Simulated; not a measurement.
# Run report: AlRu, geometry relaxation (part 2 of 2)

AlRu (slab, 4 atoms in the cell); DFT, PBE, PAW with the program's default frozen-core files, scalar-relativistic, no spin polarisation; cutoff 420 eV, 12×9×1 k-mesh, Fermi–Dirac smearing of 0.1 eV. It belongs to a series of runs on one base structure; here: atoms relaxed, PAW files.

Geometry of the input (Å; fractional positions):
```
3.0044  0.0000  0.0000
0.0000  4.2488  0.0000
0.0000  0.0000  18.1244
Ru 0.7500  0.0000  0.4414
Al 0.2500  0.5000  0.4414
Ru 0.7500  0.5000  0.5586
Al 0.2500  0.0000  0.5586
```

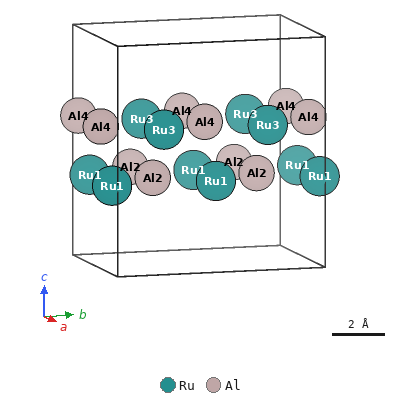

*The geometry at step 1 of the log (spheres-only view of the 2 × 2 repeat of the cell, with the vacuum cut short, seen slightly off an axis; atoms are numbered from 1 in the order of the input).*

**What the program printed, continued**
```
SCF iter   1: F=—  HF=-12831.275131 eV  |F-HF|=—  |Δ(HF+E_count)|=         —  Δρ=3.88e-3  dr2=1.66e-2  ethr=4.24e-5  p=-0.000 e·Å  D=-4.24e-7 V/Å  ΔV_dip=0.00 eV  dr2_dipole=3.94e-11  V_vac-E_F(+/−)=4.70/4.70 eV  ⟨swp⟩=2.1  Hψ=3250  notcnv=0
efield: sawtooth ramp at fractional position 0.9500 (handed on by an earlier solve), width 0.1000; the density the first Hamiltonian is built on has a dipole p = -0.000 e·Å; the dipole correction subtracts the counter field D = -4.24e-7 V/Å, which shifts the + side's vacuum level by +0.00 eV against the − side's; the planar-averaged density in the ramp window peaks in size at 8.5e-7 e/Å³
preconditioner: auto → LDOS  [metal: Δε(μ)=0.027 eV  Ē_g=4.226 eV  σ=0.100 eV  W_gap=0.07  n_scr=24 (ndim 8)  ℏωp=11.5 eV  f_vac=0.645  D(μ)=6.10/eV (n_scr^D=36)  β→1.0]
SCF iter   2: F=—  HF=-12831.272814 eV  |F-HF|=—  |Δ(HF+E_count)|=   2.32e-3  Δρ=1.39e-3  dr2=5.72e-3  ethr=4.24e-5  p=-0.000 e·Å  D=-2.81e-6 V/Å  ΔV_dip=0.00 eV  dr2_dipole=4.30e-8  V_vac-E_F(+/−)=4.68/4.68 eV  ⟨swp⟩=2.1  Hψ=1303  notcnv=0
SCF iter   3: F=—  HF=-12831.271938 eV  |F-HF|=—  |Δ(HF+E_count)|=   8.76e-4  Δρ=4.34e-4  dr2=7.64e-4  ethr=1.51e-5  p=-0.000 e·Å  D=-3.78e-6 V/Å  ΔV_dip=0.00 eV  dr2_dipole=2.09e-10  V_vac-E_F(+/−)=4.69/4.69 eV  ⟨swp⟩=2.0  Hψ=1226  notcnv=0
SCF iter   4: F=—  HF=-12831.271790 eV  |F-HF|=—  |Δ(HF+E_count)|=   1.48e-4  Δρ=1.13e-4  dr2=2.38e-5  ethr=2.01e-6  p=-0.000 e·Å  D=-2.03e-7 V/Å  ΔV_dip=0.00 eV  dr2_dipole=5.39e-13  V_vac-E_F(+/−)=4.69/4.69 eV  ⟨swp⟩=3.2  Hψ=1797  notcnv=0
iter 5 did not close the SCF: its close was put off until two iterations running show no level that it waits for move by more than its bar (scf_convergence_deferred on its scf_iter line)
SCF iter   5: F=-12831.271800 eV  HF=-12831.271797 eV  |F-HF|=3.00e-6  |Δ(HF+E_count)|=   7.13e-6  Δρ=3.73e-5  dr2=3.12e-6  ethr=1.75e-8  p=-0.000 e·Å  D=-9.23e-7 V/Å  ΔV_dip=0.00 eV  dr2_dipole=7.33e-11  V_vac-E_F(+/−)=4.69/4.69 eV  ⟨swp⟩=9.6  Hψ=4261  notcnv=0
iter 6 did not close the SCF: its close was put off until two iterations running show no level that it waits for move by more than its bar (scf_convergence_deferred on its scf_iter line)
SCF iter   6: F=-12831.271801 eV  HF=-12831.271801 eV  |F-HF|=2.32e-7  |Δ(HF+E_count)|=   3.55e-6  Δρ=1.41e-5  dr2=5.54e-7  ethr=8.22e-9  p=0.000 e·Å  D=1.45e-7 V/Å  ΔV_dip=-0.00 eV  dr2_dipole=1.93e-11  V_vac-E_F(+/−)=4.69/4.69 eV  ⟨swp⟩=3.3  Hψ=3264  notcnv=0
SCF iter   7: F=-12831.271801 eV  HF=-12831.271801 eV  |F-HF|=2.31e-8  |Δ(HF+E_count)|=   4.18e-7  Δρ=2.44e-6  dr2=1.84e-8  ethr=1.46e-9  p=-0.000 e·Å  D=-9.77e-9 V/Å  ΔV_dip=0.00 eV  dr2_dipole=7.83e-14  V_vac-E_F(+/−)=4.70/4.70 eV  ⟨swp⟩=2.5  Hψ=2798  notcnv=0
SCF 2 converged in 7 iterations: F = -12831.271801 eV  dr2 = 1.84e-8
  greatest PAW one-centre occupation: 0.999 electrons in one spin orbital (limit 2), on the Ru atom at site 2 (counted from 0), in its partial waves of l = 0
relax step   2: F+E_penalty+E_count = -12831.27180116 eV  Δ(F+E_penalty+E_count) = -8.911e-3 eV  max|allowed force component| = 1.258e-1 eV/Å  Δτ_max = 0.0501 Å  (7 SCF iters, dr2 threshold 6.66e-6 eV, accepted)
SCF iter   1: F=—  HF=-12831.273773 eV  |F-HF|=—  |Δ(HF+E_count)|=         —  Δρ=1.03e-3  dr2=1.11e-3  ethr=3.01e-5  p=-0.000 e·Å  D=-9.77e-9 V/Å  ΔV_dip=0.00 eV  dr2_dipole=1.30e-12  V_vac-E_F(+/−)=4.70/4.70 eV  ⟨swp⟩=2.1  Hψ=1890  notcnv=0
efield: sawtooth ramp at fractional position 0.9500 (handed on by an earlier solve), width 0.1000; the density the first Hamiltonian is built on has a dipole p = -0.000 e·Å; the dipole correction subtracts the counter field D = -9.77e-9 V/Å, which shifts the + side's vacuum level by +0.00 eV against the − side's; the planar-averaged density in the ramp window peaks in size at 9.8e-7 e/Å³
preconditioner: auto → LDOS  [metal: Δε(μ)=0.012 eV  Ē_g=4.195 eV  σ=0.100 eV  W_gap=0.03  n_scr=24 (ndim 8)  ℏωp=11.5 eV  f_vac=0.646  D(μ)=6.06/eV (n_scr^D=36)  β→1.0]
SCF iter   2: F=—  HF=-12831.273559 eV  |F-HF|=—  |Δ(HF+E_count)|=   2.14e-4  Δρ=3.65e-4  dr2=3.60e-4  ethr=2.92e-6  p=-0.000 e·Å  D=-1.44e-6 V/Å  ΔV_dip=0.00 eV  dr2_dipole=2.38e-11  V_vac-E_F(+/−)=4.70/4.70 eV  ⟨swp⟩=3.8  Hψ=2161  notcnv=0
SCF iter   3: F=—  HF=-12831.273515 eV  |F-HF|=—  |Δ(HF+E_count)|=   4.33e-5  Δρ=1.10e-4  dr2=4.23e-5  ethr=9.49e-7  p=0.000 e·Å  D=6.78e-7 V/Å  ΔV_dip=-0.00 eV  dr2_dipole=1.77e-11  V_vac-E_F(+/−)=4.70/4.70 eV  ⟨swp⟩=2.0  Hψ=1200  notcnv=0
SCF iter   4: F=—  HF=-12831.273509 eV  |F-HF|=—  |Δ(HF+E_count)|=   6.53e-6  Δρ=2.90e-5  dr2=1.91e-6  ethr=1.11e-7  p=0.000 e·Å  D=2.10e-7 V/Å  ΔV_dip=-0.00 eV  dr2_dipole=3.40e-11  V_vac-E_F(+/−)=4.70/4.70 eV  ⟨swp⟩=2.4  Hψ=1457  notcnv=0
SCF iter   5: F=-12831.273509 eV  HF=-12831.273509 eV  |F-HF|=2.60e-7  |Δ(HF+E_count)|=   3.90e-7  Δρ=9.02e-6  dr2=2.04e-7  ethr=2.60e-9  p=0.000 e·Å  D=2.39e-7 V/Å  ΔV_dip=-0.00 eV  dr2_dipole=1.46e-11  V_vac-E_F(+/−)=4.70/4.70 eV  ⟨swp⟩=8.3  Hψ=4186  notcnv=0
SCF 3 converged in 5 iterations: F = -12831.273509 eV  dr2 = 2.04e-7
relax step   3: F+E_penalty+E_count = -12831.27350938 eV  Δ(F+E_penalty+E_count) = -1.708e-3 eV  max|allowed force component| = 1.278e-2 eV/Å  Δτ_max = 0.0131 Å  (5 SCF iters, dr2 threshold 9.90e-7 eV, accepted)
SCF iter   1: F=—  HF=-12831.273529 eV  |F-HF|=—  |Δ(HF+E_count)|=         —  Δρ=1.46e-4  dr2=1.99e-5  ethr=7.08e-7  p=0.000 e·Å  D=2.39e-7 V/Å  ΔV_dip=-0.00 eV  dr2_dipole=7.71e-12  V_vac-E_F(+/−)=4.70/4.70 eV  ⟨swp⟩=2.1  Hψ=1788  notcnv=0
efield: sawtooth ramp at fractional position 0.9500 (handed on by an earlier solve), width 0.1000; the density the first Hamiltonian is built on has a dipole p = 0.000 e·Å; the dipole correction subtracts the counter field D = 2.39e-7 V/Å, which shifts the + side's vacuum level by -0.00 eV against the − side's; the planar-averaged density in the ramp window peaks in size at 1.0e-6 e/Å³
preconditioner: auto → LDOS  [metal: Δε(μ)=0.016 eV  Ē_g=4.196 eV  σ=0.100 eV  W_gap=0.04  n_scr=24 (ndim 8)  ℏωp=11.5 eV  f_vac=0.646  D(μ)=6.04/eV (n_scr^D=36)  β→1.0]
SCF iter   2: F=—  HF=-12831.273533 eV  |F-HF|=—  |Δ(HF+E_count)|=   3.90e-6  Δρ=4.43e-5  dr2=2.82e-6  ethr=5.24e-8  p=-0.000 e·Å  D=-2.64e-7 V/Å  ΔV_dip=0.00 eV  dr2_dipole=6.56e-12  V_vac-E_F(+/−)=4.70/4.70 eV  ⟨swp⟩=3.1  Hψ=2097  notcnv=0
SCF iter   3: F=—  HF=-12831.273533 eV  |F-HF|=—  |Δ(HF+E_count)|=   3.05e-7  Δρ=1.30e-5  dr2=2.96e-7  ethr=7.43e-9  p=0.000 e·Å  D=9.66e-8 V/Å  ΔV_dip=-0.00 eV  dr2_dipole=6.57e-12  V_vac-E_F(+/−)=4.70/4.70 eV  ⟨swp⟩=2.0  Hψ=1415  notcnv=0
SCF iter   4: F=-12831.273534 eV  HF=-12831.273534 eV  |F-HF|=2.91e-8  |Δ(HF+E_count)|=   6.35e-8  Δρ=3.11e-6  dr2=1.88e-8  ethr=2.63e-10  p=0.000 e·Å  D=6.87e-9 V/Å  ΔV_dip=-0.00 eV  dr2_dipole=4.87e-12  V_vac-E_F(+/−)=4.70/4.70 eV  ⟨swp⟩=8.0  Hψ=4132  notcnv=0
SCF 4 converged in 4 iterations: F = -12831.273534 eV  dr2 = 1.88e-8
relax step   4: F+E_penalty+E_count = -12831.27353359 eV  Δ(F+E_penalty+E_count) = -2.421e-5 eV  max|allowed force component| = 2.723e-3 eV/Å  Δτ_max = 0.0019 Å  (4 SCF iters, accepted)
SCF converged after 4 iterations
Free energy (F): -12831.273534 eV
Harris-Foulkes:  -12831.273534 eV  (|F-HF|=2.91e-8)
Internal energy: -12831.080682 eV  (E = F + TS)
E sigma→0 (E₀):  -12831.177108 eV
Entropy (-TS):   -0.192852 eV (-48.213 meV/atom)
Fermi energy:    0.261429 eV
Dipole field:    D = 0.000003 V/Å  (p = 0.000004 e·Å, saw-weighted, corrected)
Work function:   Φ+ = 4.7004 eV   Φ− = 4.7005 eV
Levels:          The Fermi level and band energies are counted from a zero that moves with the ramp; work functions are not
--- Per-component energies (eV) ---
  E_band       = -832.890695
  E_kinetic    = 1077.085338
  E_local      = -22865.789076  (includes V_loc(G=0)·N_el)
  E_nonlocal   = 712.054053
  E_hartree    = 10615.360425
  E_xc         = -457.712141
  E_vxc        = -532.218670  (∫ρ·V_xc dr)
  E_paw        = -7858.894728  (= ΣΔE_a)
  E_vpaw       = -454.745221  (= ΣTr[D̂ρ^β])
  E_aug_tail   = -0.000356  (compensation charges beyond the density's cutoff)
  E_efield     = 0.000000  (sawtooth field / dipole correction)
  E_vefield    = 0.000000  (∫n·V_field dr)
  E_ewald      = 5946.815802
  E_smearing   = -0.192852  (= −TS)
  E_closure    = 0.000000  (closes the sum)
  Σ components = -12831.273534   (vs F -12831.273534, Δ=0.00e0)
--- Forces (eV/Å), atoms counted from 1 ---
  atom   1  Ru     0.00000000     0.00000000     0.00138092
  atom   2  Al     0.00000000     0.00000000     0.00271853
  atom   3  Ru     0.00000000    -0.00000000    -0.00138209
  atom   4  Al     0.00000000    -0.00000000    -0.00272430
  max |Σ_I F_I| component: 6.94e-6 eV/Å
--- Stress (GPa, compression-positive) ---
       -3.233583       0.000000      -0.000000
        0.000000      -3.125486      -0.000000
       -0.000000      -0.000000      -0.005792
  P = ⅓ Tr σ = -2.1216 GPa (-21.216 kbar)
--- Band table (eV; the first three rows and the last of 35) ---
  k-point 0: bands = ["-71.5161", "-71.4981", "-41.5991", "-41.5511", "-41.5244", "-41.5038", "-41.5004", "-41.4439", "-8.0605", "-5.7019", "-2.8249", "-2.8057", "-2.5988", "-0.9432", "-0.5693", "-0.5220", "-0.4088", "-0.1105", "0.0018", "0.1837", "0.3402", "0.8197", "4.5440"]
  k-point 1: bands = ["-71.5156", "-71.4986", "-41.5992", "-41.5572", "-41.5237", "-41.5044", "-41.4944", "-41.4445", "-7.9452", "-5.5991", "-3.1438", "-2.7840", "-2.4059", "-0.9065", "-0.8800", "-0.6067", "-0.4544", "-0.2178", "0.2120", "0.3681", "0.3996", "0.5878", "3.9544"]
  k-point 2: bands = ["-71.5140", "-71.5002", "-41.5994", "-41.5696", "-41.5220", "-41.5062", "-41.4825", "-41.4463", "-7.6061", "-5.3215", "-3.6652", "-2.7458", "-2.2624", "-1.4055", "-0.8650", "-0.6881", "-0.5607", "-0.4219", "0.2675", "0.2784", "0.4236", "0.8667", "3.1732"]
  k-point 34: bands = ["-71.4944", "-71.4913", "-41.7027", "-41.6979", "-41.5752", "-41.5693", "-41.4432", "-41.4359", "-5.0575", "-4.9133", "-2.5975", "-2.2573", "-1.6747", "-1.6599", "-1.4628", "-1.0822", "-0.2564", "0.1950", "0.3432", "0.6458", "1.5801", "1.8414", "3.6531"]
--- Relaxed structure (4 steps of the walk, 4 accepted, 0 SCFs on fresh bases) ---
  F+E_penalty+E_count = -12831.27353359 eV   max|allowed force component| = 2.723e-3 eV/Å
  atoms:
    - { symbol: Ru, position: [0.7500000000000001, 4.582896407917093e-19, 0.4433292535771842] }
    - { symbol: Al, position: [0.25, 0.49999999999999994, 0.4409630159562493] }
    - { symbol: Ru, position: [0.7500000000000001, 0.49999999999999994, 0.5566707529311027] }
    - { symbol: Al, position: [0.25, 1.0202826703651767e-19, 0.5590369775354637] }
```

**Trajectory as extended XYZ (Å, eV, eV/Å), 4 frames, from step=1 to step=4**
```
4
Lattice="3.0044 0.0000 0.0000 0.0000 4.2488 0.0000 0.0000 0.0000 18.1244" Properties=species:S:1:pos:R:3:forces:R:3 step=1 energy=-12831.26289
Ru    2.2533    0.0000    8.0000    0.0000   0.0000   0.3266
Al    0.7511    2.1244    8.0000    0.0000   0.0000   0.0936
Ru    2.2533    2.1244   10.1244    0.0000   0.0000  -0.3265
Al    0.7511    0.0000   10.1244    0.0000   0.0000  -0.0936
4
Lattice="3.0044 0.0000 0.0000 0.0000 4.2488 0.0000 0.0000 0.0000 18.1244" Properties=species:S:1:pos:R:3:forces:R:3 step=2 energy=-12831.27180
Ru    2.2533    0.0000    8.0501    0.0000   0.0000  -0.1258
Al    0.7511    2.1244    7.9879    0.0000   0.0000  -0.0387
Ru    2.2533    2.1244   10.0743    0.0000   0.0000   0.1259
Al    0.7511    0.0000   10.1365    0.0000   0.0000   0.0387
4
Lattice="3.0044 0.0000 0.0000 0.0000 4.2488 0.0000 0.0000 0.0000 18.1244" Properties=species:S:1:pos:R:3:forces:R:3 step=3 energy=-12831.27351
Ru    2.2533    0.0000    8.0369    0.0000   0.0000  -0.0128
Al    0.7511    2.1244    7.9912    0.0000   0.0000   0.0000
Ru    2.2533    2.1244   10.0875    0.0000   0.0000   0.0128
Al    0.7511    0.0000   10.1332    0.0000   0.0000  -0.0001
4
Lattice="3.0044 0.0000 0.0000 0.0000 4.2488 0.0000 0.0000 0.0000 18.1244" Properties=species:S:1:pos:R:3:forces:R:3 step=4 energy=-12831.27353
Ru    2.2533    0.0000    8.0351    0.0000   0.0000   0.0014
Al    0.7511    2.1244    7.9922    0.0000   0.0000   0.0027
Ru    2.2533    2.1244   10.0893    0.0000   0.0000  -0.0014
Al    0.7511    0.0000   10.1322    0.0000   0.0000  -0.0027
```

**Key numbers**

| quantity | value |
| --- | --- |
| outcome | converged |
| electrons treated | 38 |
| free energy | −12831.2735 eV |
| Fermi energy | 0.261 eV |
| final volume | 231.36 Å³ |
| largest force (length of the vector) at the end | 0.003 eV/Å |
| hardware | 1 thread of Intel Xeon (Granite Rapids), 64 GiB of memory available, shared host |
| wall time | 32 s |
| peak memory | 0.55 GiB |

**Notes**

The program warns: the SCF threshold is looser than advised for the printed stress.
